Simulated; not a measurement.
**Mending a single-point calculation on TiO₂**

System: TiO₂ (3 atoms in the cell).
Method of run 1: DFT, PBEsol, plane waves, PAW, no spin polarisation.

The structure was built on a prototype by a generator. Some settings of this run were made unusual or wrong on purpose. The geometry comes from this level: r2SCAN. Text and figures count atoms from 1; the logs count them from 0 in places.

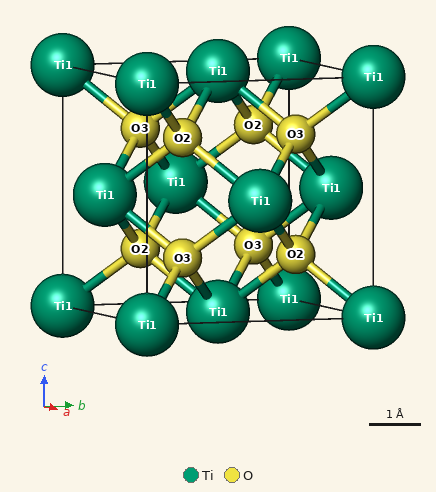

The input geometry (ball-and-stick view of the cell 4 times as large as that of the calculation, set on its symmetry axes, seen at an oblique angle; atoms are numbered from 1 in the order of the input). Near neighbours in the crystal (not all of them lie inside the picture): Ti has 8 O at 2.08 Å; O has 4 Ti at 2.08 Å.

### Input file, run 1
```yaml
crystal:
  lattice:
    - [0.0, 2.3968272579, 2.3968272579]
    - [2.3968272579, 0.0, 2.3968272579]
    - [2.3968272579, 2.3968272579, 0.0]
  atoms:
    - { symbol: Ti, position: [0.0, 0.0, 0.0] }
    - { symbol: O, position: [0.25, 0.25, 0.25] }
    - { symbol: O, position: [0.75, 0.75, 0.75] }
kpoints:
  mp_grid: { grid: [6, 6, 6] }
hamiltonian:
  xc: pbesol
scf:
  occupations: { method: fixed }
  n_extra_bands: 4
  max_iter: 62
output:
  forces: true
  stress: true
  eigenvalues: true
basis:
  ecutwfc: 120
```

Command:
```bash
dft run input.yaml --threads 4 --pin off --max-ram 3686MiB --backend cpu --events-out ev --progress --plain --runs-dir out
```

Hardware: 4 threads of an Arm (aarch64) CPU, shared host.

### Output, shortened to warnings, some set-up lines, iterations and results (run 1)
```
Warning: basis.ecutwfc = 120 eV is below the records' recommended 420 eV, and the density's cutoff is lower with it unless basis.ecutrho_ratio is high enough to keep the records' density cutoff: compare with a run at a higher cutoff
Basis set: ecut = 120 eV, 65 PW (Γ), exchange–correlation on 30×30×30 points (8 copies of the dense FFT grid, shifted against one another)
Symmetry: 48 space group operations
k-points: 16 of 216
Initial density: superposition of atomic densities (neutral atoms: chi_scale 0, normalization atom), corrected by the library's trained network
[...]
SCF iter   1: F=—  HF=-3502.366700 eV  |F-HF|=—  |Δ(HF+E_count)|=         —  Δρ=5.63e-1  dr2=4.46e1  ethr=1.77e-3  ⟨swp⟩=3.2  Hψ=1062  notcnv=0  defer=31
SCF iter   2: F=—  HF=-3477.193905 eV  |F-HF|=—  |Δ(HF+E_count)|=    2.52e1  Δρ=2.07e-1  dr2=5.27e0  ethr=1.77e-3  ⟨swp⟩=3.0  Hψ=776  notcnv=0  defer=21
SCF iter   3: F=—  HF=-3474.540248 eV  |F-HF|=—  |Δ(HF+E_count)|=    2.65e0  Δρ=1.04e-1  dr2=3.72e0  ethr=1.77e-3  ⟨swp⟩=3.0  Hψ=647  notcnv=0  defer=24
SCF iter   4: F=—  HF=-3473.889017 eV  |F-HF|=—  |Δ(HF+E_count)|=   6.51e-1  Δρ=3.64e-2  dr2=2.94e-1  ethr=1.77e-3  ⟨swp⟩=2.1  Hψ=480  notcnv=0  defer=25
SCF iter   5: F=—  HF=-3473.828538 eV  |F-HF|=—  |Δ(HF+E_count)|=   6.05e-2  Δρ=5.12e-3  dr2=4.39e-3  ethr=1.22e-3  ⟨swp⟩=1.9  Hψ=397  notcnv=0  defer=29
SCF iter   6: F=—  HF=-3473.828553 eV  |F-HF|=—  |Δ(HF+E_count)|=   1.46e-5  Δρ=1.48e-3  dr2=7.96e-4  ethr=1.83e-5  ⟨swp⟩=1.3  Hψ=262  notcnv=0  defer=29
SCF iter   7: F=—  HF=-3473.828373 eV  |F-HF|=—  |Δ(HF+E_count)|=   1.80e-4  Δρ=1.22e-4  dr2=4.44e-6  ethr=3.32e-6  ⟨swp⟩=2.0  Hψ=323  notcnv=0  defer=5
SCF iter   8: F=—  HF=-3473.832381 eV  |F-HF|=—  |Δ(HF+E_count)|=   4.01e-3  Δρ=2.09e-4  dr2=1.30e-5  ethr=1.85e-8  ⟨swp⟩=2.6  Hψ=462  notcnv=0  defer=2
SCF iter   9: F=—  HF=-3473.832380 eV  |F-HF|=—  |Δ(HF+E_count)|=   1.60e-6  Δρ=1.27e-4  dr2=4.89e-6  ethr=1.85e-8  ⟨swp⟩=1.2  Hψ=259  notcnv=0  defer=2
SCF iter  10: F=—  HF=-3473.832379 eV  |F-HF|=—  |Δ(HF+E_count)|=   8.28e-7  Δρ=4.82e-5  dr2=7.25e-7  ethr=1.85e-8  ⟨swp⟩=1.1  Hψ=258  notcnv=0  defer=2
SCF iter  11: F=-3473.832379 eV  HF=-3473.832379 eV  |F-HF|=1.36e-12  |Δ(HF+E_count)|=   1.51e-7  Δρ=2.39e-7  dr2=9.74e-12  ethr=4.17e-10  ⟨swp⟩=4.9  Hψ=1177  notcnv=0
SCF 1 converged in 11 iterations: F = -3473.832379 eV  dr2 = 9.74e-12
SCF converged after 11 iterations
Free energy (F): -3473.832379 eV
Harris-Foulkes:  -3473.832379 eV  (|F-HF|=1.36e-12)
Internal energy: -3473.832379 eV  (E = F + TS)
E sigma→0 (E₀):  -3473.832379 eV
Fermi energy:    15.897692 eV
--- Per-component energies (eV) ---
  E_band       = -172.579164
  E_kinetic    = 673.533219
  E_local      = -1019.097374  (includes V_loc(G=0)·N_el)
  E_nonlocal   = 19.026444
  E_hartree    = 337.830408
  E_xc         = -271.098838
  E_vxc        = -346.513267  (∫ρ·V_xc dr)
  E_paw        = -1262.144639  (= ΣΔE_a)
  E_vpaw       = -175.252999  (= ΣTr[D̂ρ^β])
  E_aug_tail   = 0.063948  (compensation charges beyond the density's cutoff)
  E_ewald      = -1952.155506
  E_core_change = 0.209960  (= ΣΔE_core)
  E_smearing   = -0.000000  (= −TS)
  E_closure    = 0.000000  (closes the sum)
  Σ components = -3473.832379   (vs F -3473.832379, Δ=0.00e0)
--- Forces (eV/Å), atoms counted from 1 ---
  atom   1  Ti    -0.00000000    -0.00000000    -0.00000000
  atom   2  O     -0.00000000     0.00000000     0.00000000
  atom   3  O     -0.00000000     0.00000000    -0.00000000
  max |Σ_I F_I| component: 3.70e-17 eV/Å
--- Stress (GPa, compression-positive) ---
      161.232016       0.000000       0.000000
        0.000000     161.232016       0.000000
       -0.000000      -0.000000     161.232016
  P = ⅓ Tr σ = 161.2320 GPa (1612.320 kbar)
```

Diagnose this run and give a change of the input that cures it.

Answer. Some settings of this run were drawn to be unusual or wrong. It converged; results that depend on the unusual settings are not reference values. Warnings of the run: filled and empty bands overlap; the cutoff is below the recommended one.

A run of the same system that converges differs from this input as follows (lines with − go, lines with + come):
```diff
-  max_iter: 62
-basis:
-  ecutwfc: 120
```

### Output, shortened to warnings, some set-up lines, iterations and results (run 2)
```
Basis set: ecut = 420 eV, 537 PW (Γ), exchange–correlation on 48×48×48 points (8 copies of the dense FFT grid, shifted against one another)
Symmetry: 48 space group operations
k-points: 16 of 216
Initial density: superposition of atomic densities (neutral atoms: chi_scale 0, normalization atom), corrected by the library's trained network
[...]
SCF iter   1: F=—  HF=-3599.114535 eV  |F-HF|=—  |Δ(HF+E_count)|=         —  Δρ=1.79e-2  dr2=6.83e-2  ethr=1.77e-3  ⟨swp⟩=3.8  Hψ=1115  notcnv=0  defer=32
SCF iter   2: F=—  HF=-3599.123128 eV  |F-HF|=—  |Δ(HF+E_count)|=   8.59e-3  Δρ=2.17e-2  dr2=1.33e-1  ethr=2.85e-4  ⟨swp⟩=2.0  Hψ=520  notcnv=0  defer=32
SCF iter   3: F=—  HF=-3599.099899 eV  |F-HF|=—  |Δ(HF+E_count)|=   2.32e-2  Δρ=3.59e-3  dr2=3.15e-3  ethr=2.85e-4  ⟨swp⟩=2.1  Hψ=370  notcnv=0  defer=32
SCF iter   4: F=—  HF=-3599.099565 eV  |F-HF|=—  |Δ(HF+E_count)|=   3.34e-4  Δρ=7.39e-4  dr2=4.73e-5  ethr=1.31e-5  ⟨swp⟩=2.0  Hψ=462  notcnv=0  defer=32
SCF iter   5: F=—  HF=-3599.099632 eV  |F-HF|=—  |Δ(HF+E_count)|=   6.72e-5  Δρ=4.81e-4  dr2=7.18e-5  ethr=1.97e-7  ⟨swp⟩=2.0  Hψ=480  notcnv=0  defer=27
SCF iter   6: F=—  HF=-3599.099617 eV  |F-HF|=—  |Δ(HF+E_count)|=   1.45e-5  Δρ=2.31e-5  dr2=1.46e-7  ethr=1.97e-7  ⟨swp⟩=2.7  Hψ=450  notcnv=0  defer=3
SCF iter   7: F=-3599.099617 eV  HF=-3599.099617 eV  |F-HF|=5.46e-12  |Δ(HF+E_count)|=   6.91e-9  Δρ=1.19e-6  dr2=2.02e-10  ethr=4.17e-10  ⟨swp⟩=6.1  Hψ=1063  notcnv=0
SCF 1 converged in 7 iterations: F = -3599.099617 eV  dr2 = 2.02e-10
SCF converged after 7 iterations
Free energy (F): -3599.099617 eV
Harris-Foulkes:  -3599.099617 eV  (|F-HF|=5.46e-12)
Internal energy: -3599.099617 eV  (E = F + TS)
E sigma→0 (E₀):  -3599.099617 eV
Fermi energy:    12.132880 eV
--- Per-component energies (eV) ---
  E_band       = -140.269933
  E_kinetic    = 622.772135
  E_local      = -1288.713279  (includes V_loc(G=0)·N_el)
  E_nonlocal   = 100.536142
  E_hartree    = 486.536454
  E_xc         = -244.316940
  E_vxc        = -311.102122  (∫ρ·V_xc dr)
  E_paw        = -1323.973621  (= ΣΔE_a)
  E_vpaw       = -236.840686  (= ΣTr[D̂ρ^β])
  E_aug_tail   = 0.005037  (compensation charges beyond the density's cutoff)
  E_ewald      = -1952.155506
  E_core_change = 0.209960  (= ΣΔE_core)
  E_smearing   = -0.000000  (= −TS)
  E_closure    = -0.000000  (closes the sum)
  Σ components = -3599.099617   (vs F -3599.099617, Δ=0.00e0)
--- Forces (eV/Å), atoms counted from 1 ---
  atom   1  Ti    -0.00000000     0.00000000    -0.00000000
  atom   2  O     -0.00000000     0.00000000     0.00000000
  atom   3  O     -0.00000000     0.00000000    -0.00000000
  max |Σ_I F_I| component: 4.63e-17 eV/Å
--- Stress (GPa, compression-positive) ---
       -2.712818      -0.000000      -0.000000
       -0.000000      -2.712818      -0.000000
       -0.000000       0.000000      -2.712818
  P = ⅓ Tr σ = -2.7128 GPa (-27.128 kbar)
```

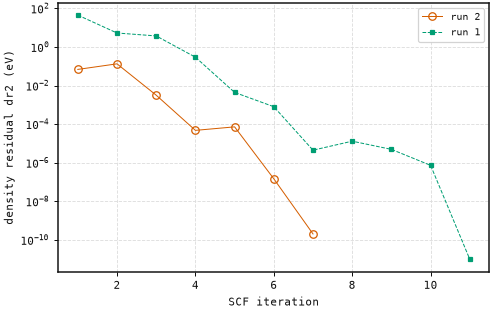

Convergence of the two runs: density residual dr2 against the SCF iteration. Run 2 takes 7 iterations in all, and run 1 takes 11.

### The two runs side by side

```csv
quantity,run 1,run 2
outcome,converged,converged
free energy per atom (eV),−1157.9441,−1199.6999
gap on the mesh (eV),0.00,1.09
pressure (GPa),161.23,−2.71
largest force (eV/Å),0.000,0.000
SCF iterations,11,7
irreducible k-points,16,16
plane waves at Γ,65,537
wall time (shared host),0.56 s,0.68 s
```

The free energy of run 2 is 41755.7 meV per atom lower, which comes mainly from the change of cutoff or grids; a solver setting shouldn't move a converged energy. A gap of 1.09 eV opens on the mesh, where run 1 has none. The pressure goes from 161.23 to −2.71 GPa. More plane waves can only lower the energy of a fixed Hamiltonian, so the higher cutoff gives the lower value. The SCF takes 7 iterations against 11. The plane waves at Γ go from 65 to 537.
